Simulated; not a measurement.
## Two runs on PtS2

System: PtS2 (R-3m, 3 atoms in the cell).
Method of run A: DFT, PBE, plane waves, PAW, no spin polarisation.

The structure was built on a prototype by a generator. The geometry comes from this level: r2scan-rvv10. Text and figures count atoms from 1; the logs count them from 0 in places.

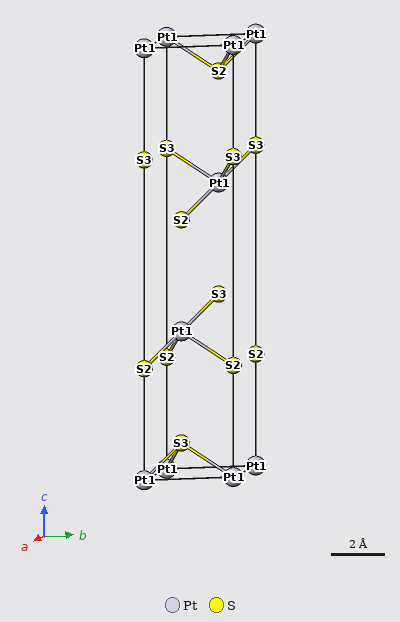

Fig. 1: The structure (ball-and-stick view of the cell 3 times as large as that of the calculation, set on its symmetry axes, seen slightly off an axis; atoms are numbered from 1 in the order of the input). Near neighbours in the crystal (not all of them lie inside the picture): Pt has 6 S at 2.39 Å; S has 3 Pt at 2.39 Å.

## Input file, run A
```yaml
crystal:
  lattice:
    - [1.7644429029, 1.018701585, 5.5230462186]
    - [-1.7644429029, 1.018701585, 5.5230462186]
    - [0.0, -2.0374031699, 5.5230462186]
  atoms:
    - { symbol: Pt, position: [0.0, 0.0, 0.0] }
    - { symbol: S, position: [0.2583047872, 0.2583047872, 0.2583047872] }
    - { symbol: S, position: [0.7416952128, 0.7416952128, 0.7416952128] }
kpoints:
  mp_grid: { grid: [8, 8, 8] }
  band_path:
    path:
      - [0.0, 0.0, 0.0]
      - [0.5, 0.5, 0.5]
      - [0.8106532133, 0.1893467867, 0.5]
      - [0.5, -0.1893467867, 0.1893467867]
      - [0.5, 0.0, 0.0]
      - [0.3446733934, -0.3446733934, 0.0]
      - [0.6553266066, 0.0, 0.3446733934]
      - [0.5, 0.0, 0.5]
      - [0.192708, 0.192708, 0.367188]
      - [0.0, 0.242188, -0.242188]
      - [0.25, 0.25, -0.5]
    npoints: 1
hamiltonian:
  xc: pbe
scf:
  occupations: { method: fixed }
  n_extra_bands: 4
output:
  forces: true
  stress: true
  eigenvalues: true
```

Launched with:
```bash
dft run input.yaml --threads 2 --pin off --max-ram 2764MiB --backend cpu --events-out ev --progress --plain --runs-dir out
```

Hardware: 2 threads of Arm Neoverse V1, 24 GiB of memory available, shared host.

## Output, shortened to warnings, some set-up lines, iterations and results (run A)
```
Basis set: ecut = 420 eV, 1171 PW (Γ), FFT grids on a1−a3, a2−a3, a3, exchange–correlation on 48×48×80 points (8 copies of the dense FFT grid, shifted against one another)
Symmetry: 12 space group operations
k-points: 65 of 512
Initial density: superposition of atomic densities (neutral atoms: chi_scale 0, normalization atom), corrected by the library's trained network
[...]
SCF iter   1: F=—  HF=-14328.201686 eV  |F-HF|=—  |Δ(HF+E_count)|=         —  Δρ=2.59e-3  dr2=4.03e-3  ethr=1.77e-3  ⟨swp⟩=4.9  Hψ=5461  notcnv=0  defer=128
SCF iter   2: F=—  HF=-14328.202303 eV  |F-HF|=—  |Δ(HF+E_count)|=   6.18e-4  Δρ=1.89e-3  dr2=2.44e-3  ethr=1.34e-5  ⟨swp⟩=2.6  Hψ=2643  notcnv=0  defer=130
SCF iter   3: F=—  HF=-14328.202193 eV  |F-HF|=—  |Δ(HF+E_count)|=   1.10e-4  Δρ=1.06e-3  dr2=7.79e-4  ethr=8.12e-6  ⟨swp⟩=2.1  Hψ=1806  notcnv=0  defer=130
SCF iter   4: F=—  HF=-14328.202230 eV  |F-HF|=—  |Δ(HF+E_count)|=   3.68e-5  Δρ=4.98e-4  dr2=9.78e-5  ethr=2.60e-6  ⟨swp⟩=2.1  Hψ=1672  notcnv=0  defer=130
SCF iter   5: F=—  HF=-14328.202366 eV  |F-HF|=—  |Δ(HF+E_count)|=   1.36e-4  Δρ=1.38e-4  dr2=5.05e-6  ethr=3.26e-7  ⟨swp⟩=2.1  Hψ=1730  notcnv=0  defer=62
SCF iter   6: F=—  HF=-14328.202374 eV  |F-HF|=—  |Δ(HF+E_count)|=   8.33e-6  Δρ=2.31e-5  dr2=1.83e-7  ethr=1.68e-8  ⟨swp⟩=2.0  Hψ=1867  notcnv=0  defer=116
SCF iter   7: F=-14328.202375 eV  HF=-14328.202375 eV  |F-HF|=5.05e-9  |Δ(HF+E_count)|=   3.57e-7  Δρ=2.01e-6  dr2=1.50e-9  ethr=3.33e-10  ⟨swp⟩=8.0  Hψ=6489  notcnv=0
SCF 1 converged in 7 iterations: F = -14328.202375 eV  dr2 = 1.50e-9
NSCF: frozen V_eff on 11 k-points
SCF converged after 7 iterations
Free energy (F): -14328.202375 eV
Harris-Foulkes:  -14328.202375 eV  (|F-HF|=5.05e-9)
Internal energy: -14328.202375 eV  (E = F + TS)
E sigma→0 (E₀):  -14328.202375 eV
Fermi energy:    9.233681 eV
--- Per-component energies (eV) ---
  E_band       = -354.210318
  E_kinetic    = 850.638403
  E_local      = -3426.625488  (includes V_loc(G=0)·N_el)
  E_nonlocal   = 255.223793
  E_hartree    = 1371.062134
  E_xc         = -456.088264
  E_vxc        = -477.858834  (∫ρ·V_xc dr)
  E_paw        = -10653.909340  (= ΣΔE_a)
  E_vpaw       = -297.711236  (= ΣTr[D̂ρ^β])
  E_aug_tail   = 0.000193  (compensation charges beyond the density's cutoff)
  E_ewald      = -2268.503807
  E_smearing   = -0.000000  (= −TS)
  E_closure    = -0.000000  (closes the sum)
  Σ components = -14328.202375   (vs F -14328.202375, Δ=0.00e0)
--- Forces (eV/Å), atoms counted from 1 ---
  atom   1  Pt     0.00000000     0.00000000    -0.00000000
  atom   2  S      0.00000000    -0.00000000    -0.04965411
  atom   3  S     -0.00000000     0.00000000     0.04965411
  max |Σ_I F_I| component: 4.63e-18 eV/Å
--- Stress (GPa, compression-positive) ---
        3.989707       0.000000       0.000000
        0.000000       3.989707      -0.000000
        0.000000      -0.000000       2.489975
  P = ⅓ Tr σ = 3.4898 GPa (34.898 kbar)
```

Run B used a changed input.

## The two runs side by side

| quantity | run A | run B |
| --- | --- | --- |
| outcome | converged | converged |
| free energy per atom (eV) | −4776.0675 | −4783.2515 |
| gap on the mesh (eV) | 1.06 | 1.22 |
| pressure (GPa) | 3.49 | 1.17 |
| largest force (eV/Å) | 0.050 | 0.042 |
| SCF iterations | 7 | 7 |
| irreducible k-points | 65 | 65 |
| plane waves at Γ | 1171 | 1509 |
| wall time (shared host) | 2.5 s | 6.7 s |

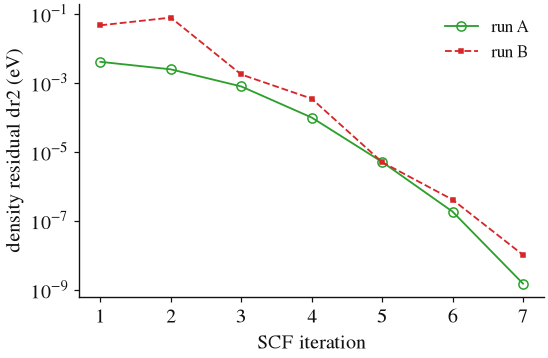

Fig. 2: Convergence of the two runs: density residual dr2 against the SCF iteration. Run A takes 7 iterations in all, and run B takes 7.

What was changed in the input?

The change (lines with − go, lines with + come):
```diff
-  xc: pbe
+  xc: r2scan
```

The total energies belong to different methods, so their difference says nothing on which is more stable or more accurate. The gap on the mesh goes from 1.06 to 1.22 eV. The pressure goes from 3.49 to 1.17 GPa. The functional changes from PBE to r2SCAN. The number of SCF iterations is the same. The default cutoff goes from 420 to 500 eV with the change. The plane waves at Γ go from 1171 to 1509. On the same kind of shared host run B took about 2.7 times as long.

## Output, shortened to warnings, some set-up lines, iterations and results (run B)
```
Basis set: ecut = 500 eV, 1509 PW (Γ), FFT grids on a1−a3, a2−a3, a3, exchange–correlation on 108×108×180 points (64 copies of the dense FFT grid, shifted against one another)
Symmetry: 12 space group operations
k-points: 65 of 512
Initial density: superposition of atomic densities (neutral atoms: chi_scale 0, normalization atom), corrected by the library's trained network
[...]
SCF iter   1: F=—  HF=-14349.719688 eV  |F-HF|=—  |Δ(HF+E_count)|=         —  Δρ=8.60e-3  dr2=4.62e-2  dr2_τ=8.85e-2  ethr=1.77e-3  ⟨swp⟩=5.0  Hψ=5511  notcnv=0  defer=130
SCF iter   2: F=—  HF=-14349.767217 eV  |F-HF|=—  |Δ(HF+E_count)|=   4.75e-2  Δρ=9.41e-3  dr2=7.72e-2  dr2_τ=1.02e-2  ethr=1.54e-4  ⟨swp⟩=3.3  Hψ=2655  notcnv=0  defer=130
SCF iter   3: F=—  HF=-14349.753714 eV  |F-HF|=—  |Δ(HF+E_count)|=   1.35e-2  Δρ=3.03e-3  dr2=1.73e-3  dr2_τ=1.84e-4  ethr=1.54e-4  ⟨swp⟩=2.3  Hψ=1839  notcnv=0  defer=130
SCF iter   4: F=—  HF=-14349.754559 eV  |F-HF|=—  |Δ(HF+E_count)|=   8.46e-4  Δρ=5.32e-4  dr2=3.45e-4  dr2_τ=1.85e-5  ethr=5.78e-6  ⟨swp⟩=2.1  Hψ=2147  notcnv=0  defer=130
SCF iter   5: F=—  HF=-14349.754467 eV  |F-HF|=—  |Δ(HF+E_count)|=   9.20e-5  Δρ=1.16e-4  dr2=4.98e-6  dr2_τ=8.46e-7  ethr=1.15e-6  ⟨swp⟩=2.0  Hψ=1820  notcnv=0  defer=130
SCF iter   6: F=—  HF=-14349.754462 eV  |F-HF|=—  |Δ(HF+E_count)|=   5.38e-6  Δρ=3.79e-5  dr2=4.07e-7  dr2_τ=3.42e-8  ethr=1.66e-8  ⟨swp⟩=2.5  Hψ=2003  notcnv=0  defer=4
SCF iter   7: F=-14349.754462 eV  HF=-14349.754462 eV  |F-HF|=3.27e-10  |Δ(HF+E_count)|=   2.66e-7  Δρ=5.37e-6  dr2=1.02e-8  dr2_τ=4.29e-9  ethr=3.33e-10  ⟨swp⟩=7.3  Hψ=6786  …
SCF 1 converged in 7 iterations: F = -14349.754462 eV  dr2 = 1.02e-8
NSCF: frozen V_eff on 11 k-points
SCF converged after 7 iterations
Free energy (F): -14349.754462 eV
Harris-Foulkes:  -14349.754462 eV  (|F-HF|=3.27e-10)
Internal energy: -14349.754462 eV  (E = F + TS)
E sigma→0 (E₀):  -14349.754462 eV
Fermi energy:    8.976597 eV
--- Per-component energies (eV) ---
  E_band       = -379.860413
  E_kinetic    = 849.562152
  E_local      = -3428.127468  (includes V_loc(G=0)·N_el)
  E_nonlocal   = 256.685326
  E_hartree    = 1372.368202
  E_xc         = -433.370456
  E_vxc        = -526.440235  (∫ρ·V_xc dr)
  E_paw        = -10697.917538  (= ΣΔE_a)
  E_vpaw       = -306.799317  (= ΣTr[D̂ρ^β])
  E_aug_tail   = 0.000155  (compensation charges beyond the density's cutoff)
  E_vtau       = 30.517534  (kinetic-family band-sum trace: ∫τ·v_τ [+ j·A + Jᵃ·Aᵃ] dr)
  E_ewald      = -2268.503807
  E_core_change = -0.451028  (= ΣΔE_core)
  E_smearing   = -0.000000  (= −TS)
  E_closure    = 0.000000  (closes the sum)
  Σ components = -14349.754462   (vs F -14349.754462, Δ=0.00e0)
--- Forces (eV/Å), atoms counted from 1 ---
  atom   1  Pt    -0.00000000     0.00000000    -0.00000000
  atom   2  S      0.00000000     0.00000000     0.04229246
  atom   3  S      0.00000000    -0.00000000    -0.04229246
  max |Σ_I F_I| component: 4.63e-18 eV/Å
--- Stress (GPa, compression-positive) ---
        1.190990       0.000000       0.000000
        0.000000       1.190990      -0.000000
        0.000000      -0.000000       1.120127
  P = ⅓ Tr σ = 1.1674 GPa (11.674 kbar)
```

For both runs: Spin–orbit coupling is left out, which matters for Pt.
